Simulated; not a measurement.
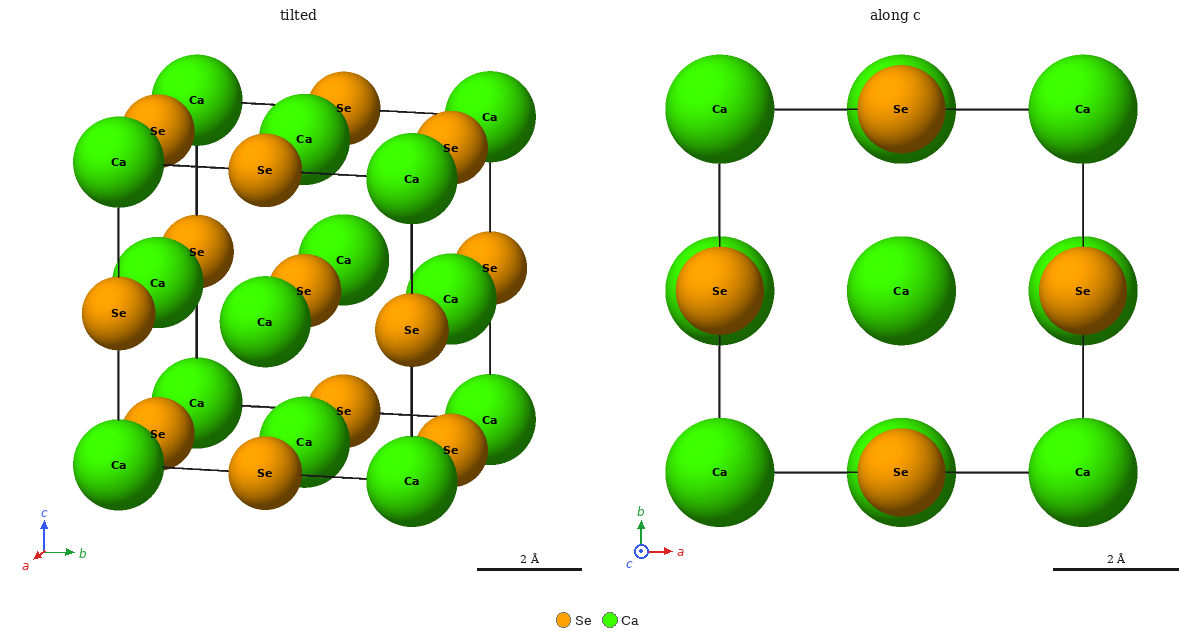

We look at a spheres-only model of the crystal slightly off an axis and along the c axis. The parallelepiped is the drawn cell (a repeat of the simulation cell).

CaSe, a = 5.846 Å, b = 5.846 Å, c = 5.965 Å, α = 90.00°, β = 90.00°, γ = 90.00°. Strictly the space group is I4/mmm (No. 139, within 0.01 Å). It is a distorted form of a face-centred cubic structure, space group Fm-3m (No. 225) within 0.25 Å: rock salt (NaCl type). The structure comes from a structure type filled with these elements by a generator (whether the compound takes this form wasn't checked). The cell was then strained or its atoms displaced on purpose. The program was used for an electronic-structure calculation on it.

This one geometry was computed with an electronic-structure code (DFT, plane waves, PAW) at three levels of theory: r2SCAN, PBE and HSE06. It was relaxed with r2SCAN and then strained.

How does the band gap change with the level of theory?

PBE: a gap of 1.99 eV, indirect; r2SCAN: a gap of 2.45 eV, indirect; HSE06: a gap of 2.93 eV, indirect.

Collect the results in a table.

| level | cutoff (eV) | k-mesh of the run's cell | gap (eV) | pressure (GPa) |
| --- | --- | --- | --- | --- |
| r2SCAN | 500 | 8×8×8 | 2.45 | 1.4 |
| PBE | 420 | 8×8×8 | 1.99 | 1.9 |
| HSE06 | 420 | 6×6×6 | 2.93 | 1.6 |

Gaps are taken on the k-mesh or band path of each run.

Wall time of the runs with 2 atoms in the input: PBE single point, 1.9 s; r2SCAN single point, 4.8 s; HSE06 single point, 69 s. They ran on 2 threads of Arm Neoverse V1. Launch command: `dft run input.yaml --threads 2 --pin off --max-ram 2211MiB --backend cpu --events-out ev --progress --plain --runs-dir out`. This isn't a like-for-like benchmark. The hosts were shared, so the times are rough. The program was a development build.
